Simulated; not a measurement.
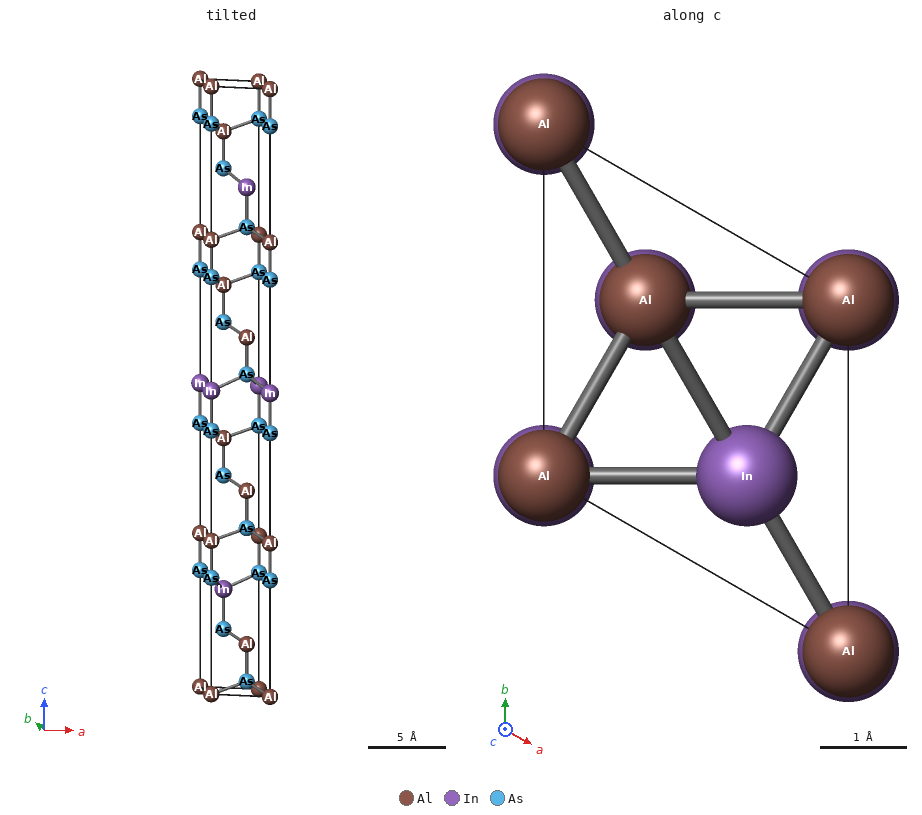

This ball-and-stick model is shown slightly off an axis and along the c axis. One conventional unit cell is outlined, and atoms on its boundary appear in each equivalent place.

Al$_{3}$InAs$_{4}$, space group R3m (No. 160), a = 4.088 Å, b = 4.088 Å, c = 40.122 Å, α = 90.00°, β = 90.00°, γ = 120.00°. Starting structure: a structure type filled with these elements by a generator (whether the compound takes this form wasn't checked). Earlier steps of the study may have refined or changed the cell and positions. An electronic-structure calculation with the program was run on it.

This one geometry was computed with an electronic-structure code (DFT, plane waves, PAW) at five levels of theory: PBE with spin-orbit coupling, PBE0, r2SCAN, PBE and HSE06. It was relaxed beforehand with r2SCAN.

Question: Which level gives the highest pressure at this volume, and what does that say about its equilibrium volume?

Answer: Highest: PBE with spin-orbit coupling (1.9 GPa) and PBE (1.9 GPa), which points to the largest equilibrium volume. Lowest, with the smallest volume: PBE0 (0.1 GPa), r2SCAN (0.0 GPa) and HSE06 (0.2 GPa). Levels within 0.5 GPa of each other can't be told apart.

Question: How does the band gap change with the level of theory?

Answer: PBE with spin-orbit coupling: a gap of 0.86 eV, direct; PBE: a gap of 0.97 eV, direct; r2SCAN: a gap of 1.41 eV, indirect; HSE06: a gap of 1.69 eV, indirect; PBE0: a gap of 2.36 eV, indirect.

Question: Collect the results in a table.

Answer:
| level | cutoff (eV) | k-mesh of the run's cell | gap (eV) | pressure (GPa) |
| --- | --- | --- | --- | --- |
| PBE with spin-orbit coupling | 420 | 8×8×8 | 0.86 | 1.9 |
| PBE0 | 420 | 4×4×4 | 2.36 | 0.1 |
| r2SCAN | 500 | 8×8×8 | 1.41 | 0.0 |
| PBE | 420 | 8×8×8 | 0.97 | 1.9 |
| HSE06 | 420 | 4×4×4 | 1.69 | 0.2 |

Gaps are taken on the k-mesh, the band path or extra points of each run.

Run times: 5 timed runs behind this (inputs of 8 atoms) took 27 s to 1.9 min of wall time each (median 56 s), on 2 threads of AMD EPYC 7R13 (Zen 3), plus one NVIDIA H100 GPU for 3 of the runs. For example: PBE band structure, 30 s on 2 threads; r2SCAN single point, 56 s on 2 threads; PBE0 single point, 70 s on one NVIDIA H100 GPU, with 2 threads; HSE06 single point, 1.9 min on one NVIDIA H100 GPU, with 2 threads. This isn't a like-for-like benchmark. The hosts were shared with other jobs. The program was a development build.
